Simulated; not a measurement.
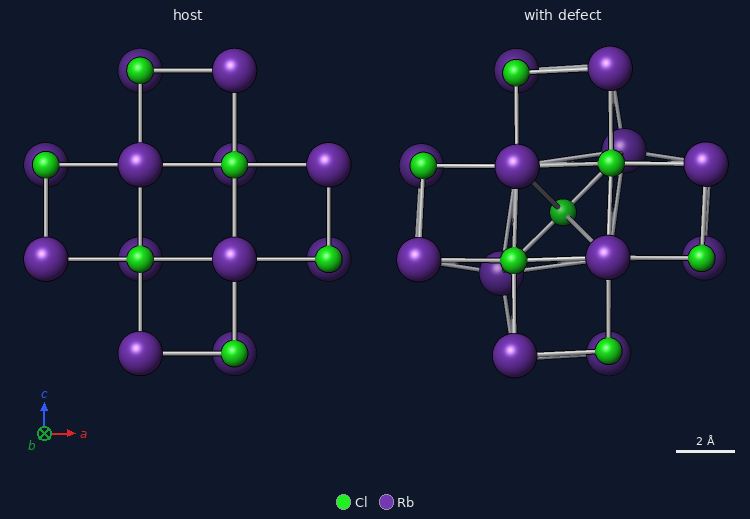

Left: perfect RbCl. Right: the same region with one point defect, after relaxing the atoms in a supercell of 64 sites. Style: ball-and-stick. Shown: the atoms within 6.0 Å of one point, in a slice 5.0 Å thick across the line of sight, along the b axis.

These are results of DFT, PBEsol, PAW, plane waves, not measurements. Settings: plane-wave cutoff 420 eV; k-point mesh 1 × 1 × 1; mesh shifted by (0.25, 0.25, 0.25); no spin polarisation. Fermi-Dirac smearing of 0.01 eV. A uniform background neutralises the charged cell. The axes drawn are those of the host's conventional cell.

### Which defect is it?

An extra chlorine atom is put between the host's atoms (an interstitial).

The charge state of the cell is +1.

### How does the lattice respond?

The Cl atom starts at a place that has, in the undisturbed host, about 4 Rb at 2.83 to 2.84 Å, 4 Cl at 2.83 to 2.84 Å around it and ends with 2 Cl at 2.27 Å. Of the host's atoms, a rubidium atom moves furthest from its site, by 0.70 Å. The Cl atom itself moves about 1.62 Å from where it was put, the exact value depending on how a shift of the host is counted.

Limits of the set-up: the cell is charged, on a uniform background, and energies carry no finite-size correction.

The PBEsol relaxation behind this (65 atoms in its input) needed 32 s on one NVIDIA GB300 GPU, with 8 threads of Arm Neoverse V2. The command was `dft run in.yaml --threads 8 --pin off --max-ram 118750MiB --runs-dir r --events-out ev --progress --plain --backend cuda --devices 0,`. The machine was shared, and the program was a development build.
